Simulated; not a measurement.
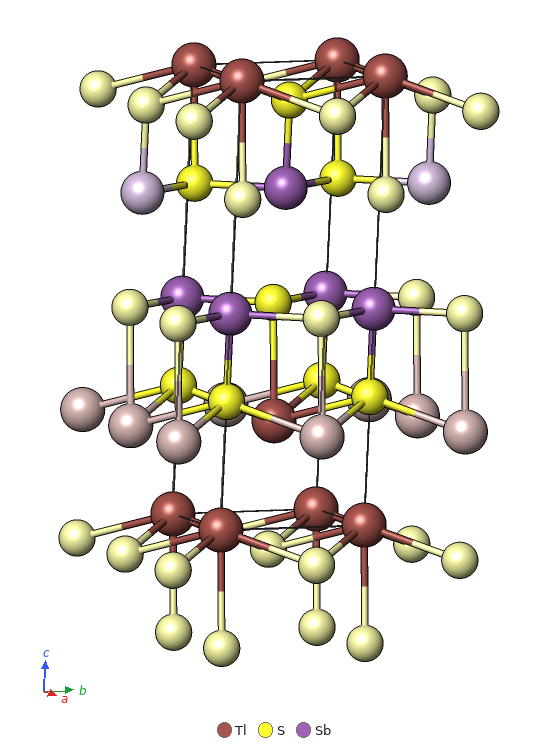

The structure above is drawn in ball-and-stick style and viewed slightly off an axis. The unit cell is outlined; an atom on or near a face, edge or corner is repeated at each equivalent position. Bonded atoms from the next cells complete the picture, in fainter colours.

TlSbS2, a = 4.17 Å, b = 3.98 Å, c = 12.28 Å, α = 90.00°, β = 81.45°, γ = 89.99°.

Computational set-up: DFT, PBEsol, plane waves, PAW, wavefunction cutoff 420 eV, a 4×4×2 sampling of the Brillouin zone, Fermi-Dirac smearing of 0.05 eV, no spin polarisation.

Is the electronic structure metallic or gapped?

A semiconductor at this level, with a gap of 0.75 eV, indirect; the smallest direct gap is 0.91 eV.

Starting structure: a structure type filled with these elements by a generator (whether the compound takes this form wasn't checked). A relaxation with DFT, PBEsol, plane waves, PAW gave the geometry drawn.

Cost: the PBEsol relaxation behind this (8 atoms in its input) took 96 s (wall time) on 4 threads of Arm Neoverse V1, with a peak memory of 0.6 GiB. The host was shared with other jobs. The program was a development build.
